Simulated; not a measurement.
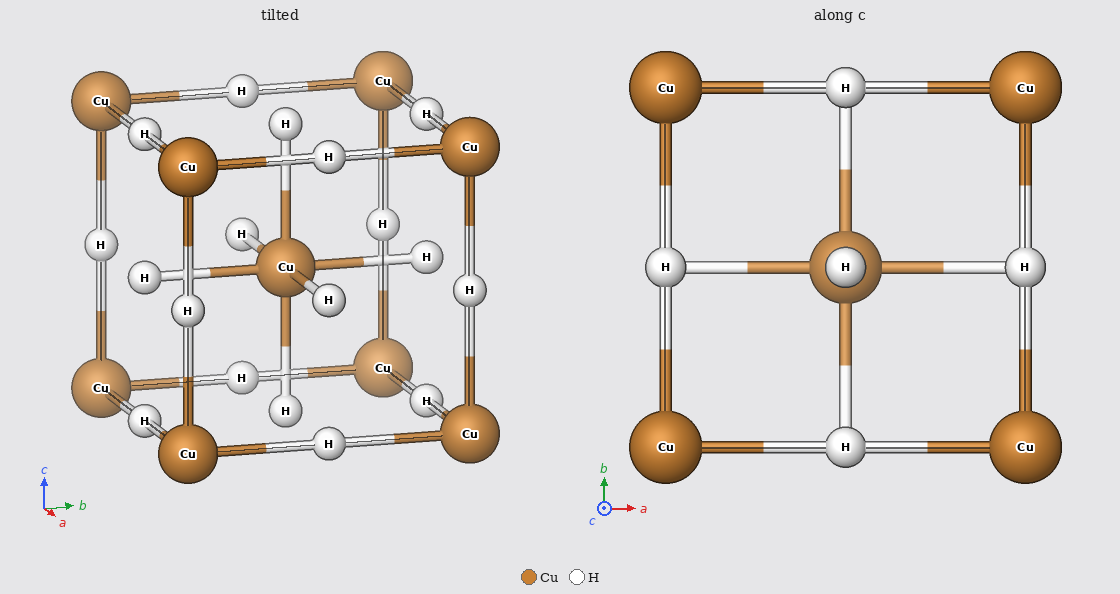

View slightly off an axis and along the c axis, drawn as a ball-and-stick model. Lines trace the edges of the conventional unit cell. Cell: a = 3.63 Å, b = 3.63 Å, c = 3.63 Å, α = 90.00°, β = 90.00°, γ = 90.00°.

It goes back to a random cell made by a generator, so it need not be a real form of the compound. Earlier steps of the study may have refined or changed the cell and positions. It was run through an electronic-structure code as a DFT input.

What can be read from this drawing?

Answer. The formula is CuH3. It is body-centred cubic, space group Im-3m (No. 229). In the cell are 2 Cu, 6 H, which makes 2 formula units. The neighbours of Cu are six H in an octahedral arrangement at about 1.8 Å. H bonds to two Cu in a linear arrangement at about 1.8 Å. The bonds build a three-dimensional framework.

Electronic-structure method: unnamed code, DFT PBE, scalar-relativistic, plane waves, PAW. Parameters: cutoff 420 eV, k-points about 0.14 Å⁻¹ apart, Gaussian smearing of 0.1 eV, no spin polarisation.

What does the calculation say: metal or gapped?

Answer. No gap: in this calculation bands cross the Fermi level.

What net charge does each kind of atom have (Bader)?

Answer. Cu +0.40 e; H -0.13 e.

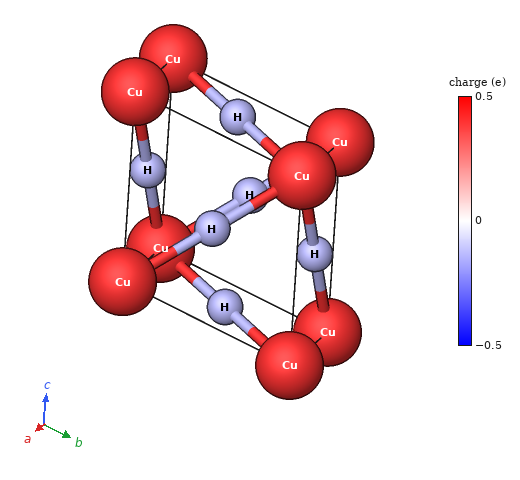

The atoms coloured by those charges. The run's cell of 4 atoms is drawn, so axes and origin can differ from the first picture.

Does this geometry sit at a stationary point of the energy?

Answer. Yes. All forces vanish to within 0.01 eV/Å. The pressure is 0.0 GPa, close to zero.

Cost: the PBE single point behind this (4 atoms in its input) took 41 s on one thread of Arm Neoverse V1, with a peak memory of 0.36 GiB. Command: `dft run input.yaml --threads 1 --pin off --max-ram 2048MiB --backend cpu --events-out ev --progress --plain --runs-dir out`. The host was shared with other jobs. The program was a development build.
